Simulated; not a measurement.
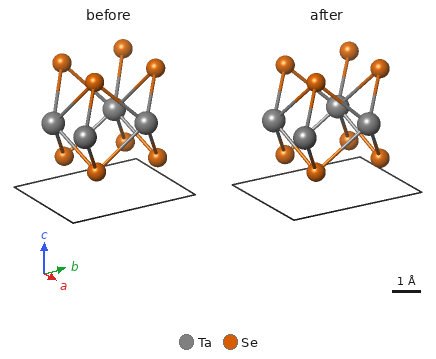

The structure of a free-standing layer of TaSe$_{2}$ (a generated structure, set up in P1) (coarse preliminary run) before (left) and after (right) a relaxation, at one scale.

The picture is a ball-and-stick view of the 1 × 2 repeat of the cell, outlined in the plane, without the vacuum, seen slightly off an axis.

Method: DFT PBE, scalar-relativistic, plane waves, PAW. Set-up: plane-wave cutoff 420 eV; k-point mesh 8 × 8 × 1; occupations gaussian; smearing width 0.2 eV; no spin polarisation; cell and atoms relaxed; force threshold 0.025 eV/Å; at most 60 steps.

> Summarise the run.

The run was cut off at its time limit before it had confirmed the relaxation, so the last structure need not be the relaxed one. The energy falls by 119 meV per atom in 2 geometry steps. The largest force component goes from 2.9 to 0.08 eV/Å. The atom that moves furthest relative to the cell and the layer's centre is a Se atom (0.23 Å at 81° to the normal (−c side)). Largest moves by element: Se 0.23 Å, Ta 0.10 Å. In the plane the drawn cell goes a 6.971 → 6.882 Å (−1.3 %), b 6.880 → 6.945 Å (+0.9 %). Among the contacts that change: Se–Se 3.218 → 3.539 Å, Se–Se 3.139 → 3.452 Å, Se–Ta 2.868 → 2.604 Å, Se–Ta 2.378 → 2.621 Å. Bond angles that change, for instance: Se–Ta–Se 88.6° → 79.3°, Se–Ta–Se 76.8° → 83.3°, Ta–Se–Ta 76.8° → 83.3°.

The PBE cell relaxation behind this (6 atoms in its input) was stopped at its time limit after 9.1 min of wall time on one thread of Arm Neoverse V2, with a peak memory of 1.2 GiB. Launch command: `dft run input.yaml --threads 1 --pin off --max-ram 3072MiB --backend cpu --events-out ev --progress --plain --runs-dir out`. The host was shared, and the program was a development build.
